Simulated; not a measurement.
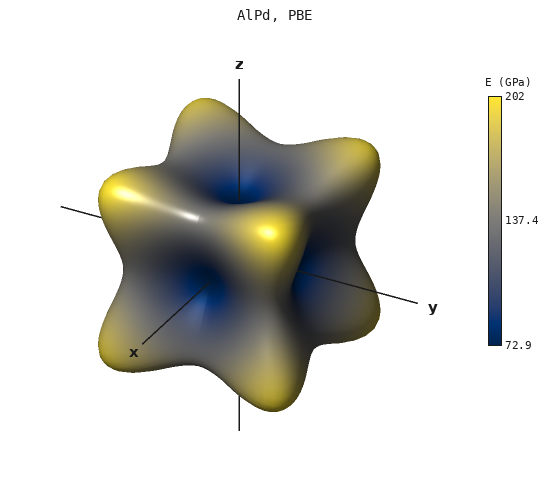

How it was computed, with an electronic-structure code: elastic stress-strain coefficients at zero temperature from small strains of the given cell, Voigt order xx yy zz yz xz xy, Cartesian axes of the cell vectors; plane waves with PAW datasets, Γ-centred k mesh. Level: PBE, no spin polarisation.

- wave cutoff: 420 eV
- k mesh: 18×18×18
- occupations: Fermi–Dirac
- smearing width: 0.15 eV
- ions: relaxed
- strain amplitude: 0.005

Starting cell:
```yaml
crystal:
  lattice:
    - [3.07673, 0.00000, 0.00000]
    - [0.00000, 3.07673, 0.00000]
    - [0.00000, 0.00000, 3.07673]
  atoms:
    - { symbol: Al, position: [0.50000, 0.50000, 0.50000] }
    - { symbol: Pd, position: [0.00000, 0.00000, 0.00000] }
```

Young's modulus as a surface whose radius and colour give its value in each direction for AlPd, space group Pm-3m (No. 221) (cell built by us, not taken from a database).

Over all directions E runs from 73 to 202 GPa, a ratio of 2.8, a strong anisotropy. E is 73 GPa along x, y and z alike, and 202 GPa along the body diagonal x + y + z. The Hill averages are K = 154 GPa and G = 50 GPa, Poisson's ratio 0.35; K/G = 3.06, above Pugh's empirical 1.75, a sign of ductile behaviour in a metal.

Note: metal sensitive to the k mesh.

Timing: the PBE elastic-constant run behind this (2 atoms in its input) took 66 s on one thread of Intel Xeon 6975P-C (Granite Rapids), with a peak memory of 0.7 GiB. Command: `dft run input.yaml --threads 1 --pin off --max-ram 2560MiB --backend cpu --events-out ev --progress --plain --runs-dir out`. The host was shared, so the time is rough. The program was a development build.
